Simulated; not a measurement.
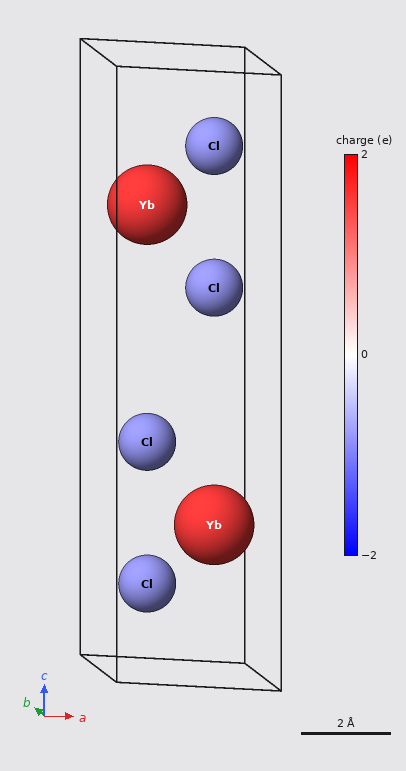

The crystal in a spheres-only representation, seen slightly off an axis. Atoms at the boundary of the simulation cell (the box) are drawn once for each face, edge or corner they touch. The atoms of this YbCl$_{2}$ cell are coloured by their Bader charge.

Results below were computed with DFT PBE, scalar-relativistic, plane waves, PAW; the settings were a basis cut at 420 eV, k-points on a 9×9×2 grid, Gaussian smearing of 0.02 eV, no spin polarisation (a spin-restricted run, not always the ground state).

**Who donates electrons here and who accepts them?**

Most positive: Yb; most negative: Cl. Charges: about Yb +1.5 e; Cl -0.8 e.

Its origin is a random cell made by a generator, so it need not be a real form of the compound. Earlier steps of the study may have refined or changed the cell and positions. It was the input of a calculation with the program.

The PBE single point behind this (6 atoms in its input) took 1.8 min of wall time on one thread of Arm Neoverse V1, with a peak memory of 0.85 GiB. The host was shared, so the time is rough. The program was a development build.
